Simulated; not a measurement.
Input of the run:

```
crystal:
  lattice:
    - [1.9325469429, 1.1157564978, 6.4577539547]
    - [-1.9325469429, 1.1157564978, 6.4577539547]
    - [0.0, -2.2315129953, 6.4577539548]
  atoms:
    - { symbol: Al, position: [0.9997072548, -0.0002927452, -0.0002927452] }
    - { symbol: Ga, position: [0.4994399195, 0.4994399195, 0.4994399195] }
    - { symbol: P, position: [0.3754237234, 0.3754237234, 0.3754237234] }
    - { symbol: P, position: [0.8754291024, 0.8754291024, 0.8754291024] }
kpoints:
  mp_grid: { grid: [8, 8, 8] }
  band_path:
    path:
      - [0.0, 0.0, 0.0]
      - [-0.5, -0.5, -0.5]
      - [-0.5, -0.1875022501, -0.8124977499]
      - [-0.1875022501, 0.1875022501, -0.5]
      - [0.0, 0.0, -0.5]
      - [0.0, 0.343751125, -0.343751125]
      - [-0.343751125, 0.0, -0.656248875]
      - [-0.5, 0.0, -0.5]
    npoints: 1
hamiltonian:
  xc: r2scan
scf:
  occupations: { method: fixed }
  n_extra_bands: 5
output:
  forces: true
  stress: true
  eigenvalues: true
```

Predict the main features of the density of states.

There is a gap; over the k points computed it is 1.77 eV (indirect; the smallest direct gap is 2.24 eV). The upper group of valence states starts about 6.6 eV under the valence-band top, with a gap beneath it; it holds about 12 electrons a cell.

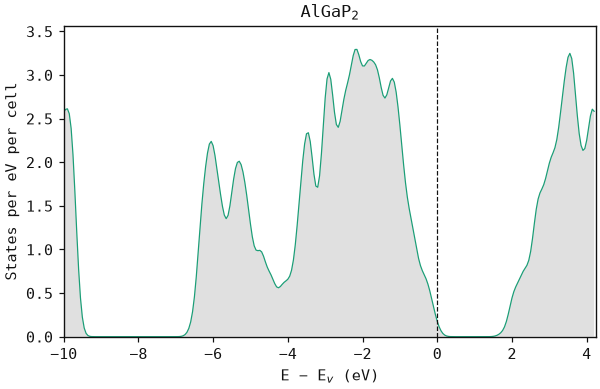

Density of states. Energies are counted from the top of the valence band. The curve is built from the levels of the k mesh with Gaussians 0.3 eV wide, which also blur the band edges.

Cost: the r2SCAN single point behind this (4 atoms in its input) took 9.3 s of wall time on 4 threads (processor not recorded). The program was a development build.
